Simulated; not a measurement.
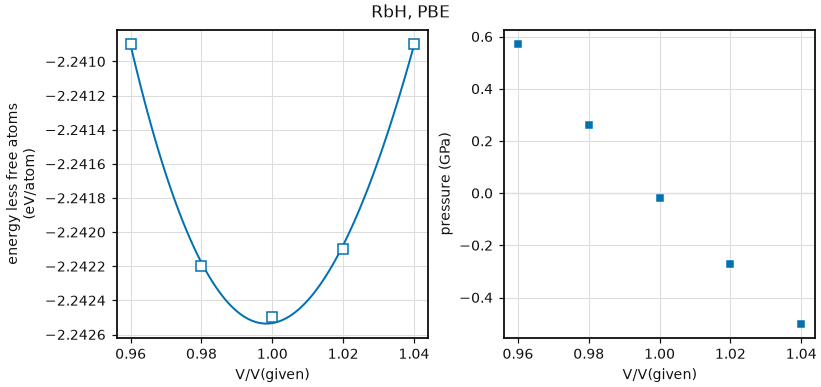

The figure shows the energy less free atoms and pressure against V/V(given) for RbH, space group Pm-3m (No. 221) (cell built by us, not taken from a database).

Cell as given: a = 3.622 Å, b = 3.622 Å, c = 3.622 Å, α = 90.00°, β = 90.00°, γ = 90.00°; 2 atoms.

How it was computed, with an electronic-structure code: periodic Kohn-Sham DFT of a crystal at fixed atoms, scaled to the stated factor times the given cell; pressure positive in compression, energy less spherical unpolarised free atoms. Level: PBE.

method all-electron LAPW; relativity scalar; k mesh 11×11×11; occupations Fermi–Dirac; smearing width 0.08 eV; basis error target 0.5 (meV/atom); nucleus Gaussian.

V(given) is 23.76 Å³/atom.

Give the values behind the plot as a table.

```json
{"V/V(given)": "0.96", "energy less free atoms (eV/atom)": "-2.2409", "pressure (GPa)": "0.570"}
{"V/V(given)": "0.98", "energy less free atoms (eV/atom)": "-2.2422", "pressure (GPa)": "0.260"}
{"V/V(given)": "1.00", "energy less free atoms (eV/atom)": "-2.2425", "pressure (GPa)": "-0.019"}
{"V/V(given)": "1.02", "energy less free atoms (eV/atom)": "-2.2421", "pressure (GPa)": "-0.272"}
{"V/V(given)": "1.04", "energy less free atoms (eV/atom)": "-2.2409", "pressure (GPa)": "-0.500"}
```

Cost: 5 timed runs behind this (inputs of 2 atoms) took 4.7 to 7.4 s of wall time each (median 5 s), on one thread of Intel Xeon Platinum 8259CL (Skylake/Cascade Lake). Launch command: `dft run input.yaml --threads 1 --pin off --max-ram 2048MiB --backend cpu --events-out ev --progress --plain --runs-dir out`. The hosts were shared, so the times are rough. The program was a development build.
